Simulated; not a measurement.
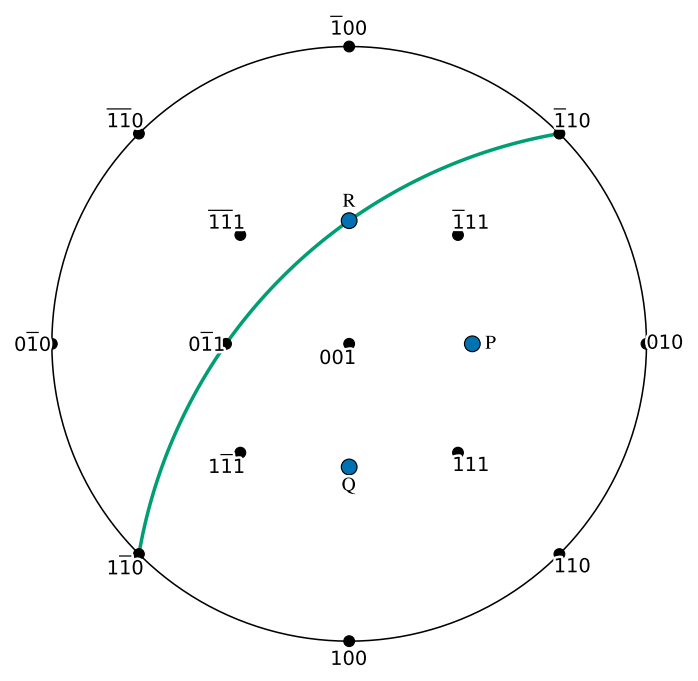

Stereographic projection of plane normals (upper hemisphere) centred on (0 0 1). Crystal: Fe, the geometry relaxed with DFT, BLYP, plane waves (420 eV) with PAW, scalar-relativistic; the starting structure was generated, so it need not be a known form of this composition. Symmetry computed with spglib at a tolerance of 0.002 Å; standard conventional cell.

a = 2.410 Å, b = 2.410 Å, c = 2.410 Å, α = 90.00°, β = 90.00°, γ = 90.00°.

### Index the poles marked P, Q, R.

P is (0 1 1), 45.0° from the centre; Q is (1 0 1), 45.0° from the centre; R is (−1 0 1), 45.0° from the centre.

### Which zone does the coloured great circle trace?

The zone [1 1 1]: its poles satisfy h + k + l = 0.

### What is the angle between the normals of (−1 1 1) and (−1 1 0), and what are their d_hkl = 1/|g|?

35.3°; d = 1.391 Å and 1.704 Å.

The BLYP relaxation behind this (2 atoms in its input) took 18 s of wall time on 2 threads (processor not recorded). The program was a development build.
